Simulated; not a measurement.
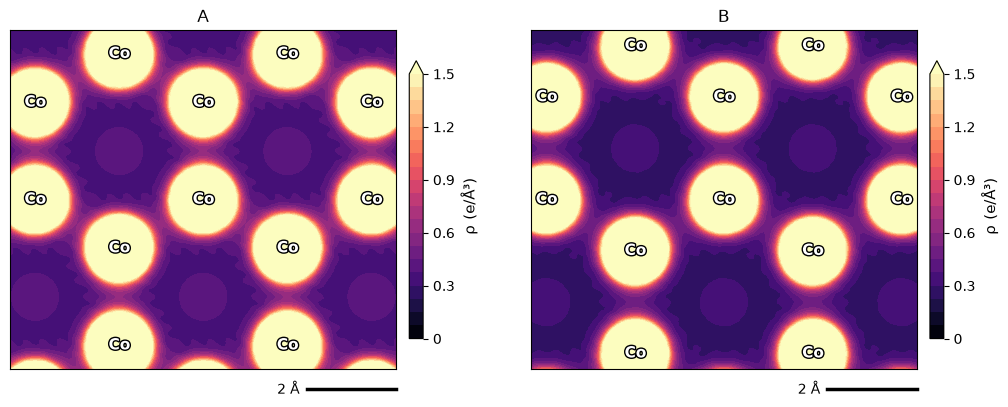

Co. The valence charge density (pseudo) of two cells that differ in size, on the (001) plane of each (indices in the axes of the calculation cell), at one length scale and on one colour scale: B has 11.0 Å³ an atom and A 9.4.

Theory: DFT, r2SCAN, plane waves (500 eV) with PAW, scalar-relativistic.

Core electrons are frozen (PAW), and the valence fields are smoothed inside the atomic spheres.

The larger cell:

```cif
data_structure
_symmetry_space_group_name_H-M 'P 1'
_symmetry_Int_Tables_number 1
_cell_length_a 3.9593
_cell_length_b 3.9593
_cell_length_c 2.4276
_cell_angle_alpha 90.000
_cell_angle_beta 90.000
_cell_angle_gamma 120.000
_cell_volume 32.96
loop_
_atom_site_label
_atom_site_type_symbol
_atom_site_fract_x
_atom_site_fract_y
_atom_site_fract_z
_atom_site_occupancy
Co1 Co 0.00000 0.00000 0.00000 1
Co2 Co 0.33333 0.66667 0.50000 1
Co3 Co 0.66667 0.33333 0.50000 1
```

The smaller cell: a = 3.753 Å, b = 3.753 Å, c = 2.301 Å, α = 90.00°, β = 90.00°, γ = 120.00°.

### What does the compression do to the bonding and the properties?

From the larger cell to the smaller, the shortest Co–Co contact goes from 2.29 to 2.17 Å, and the density at its midpoint from 0.48 to 0.6 e/Å³; the pressure goes from −17 to 27 GPa.

Of two timed runs behind this (r2SCAN equation of state; inputs of 3 atoms), the shorter needed 33 s of wall time and the longer 36 s, on one thread of Intel Xeon Platinum 8259CL (Skylake/Cascade Lake). Launch command: `dft run input.yaml --threads 1 --pin off --max-ram 3584MiB --backend cpu --events-out ev --progress --plain --runs-dir out`. The hosts were shared, and the program was a development build.
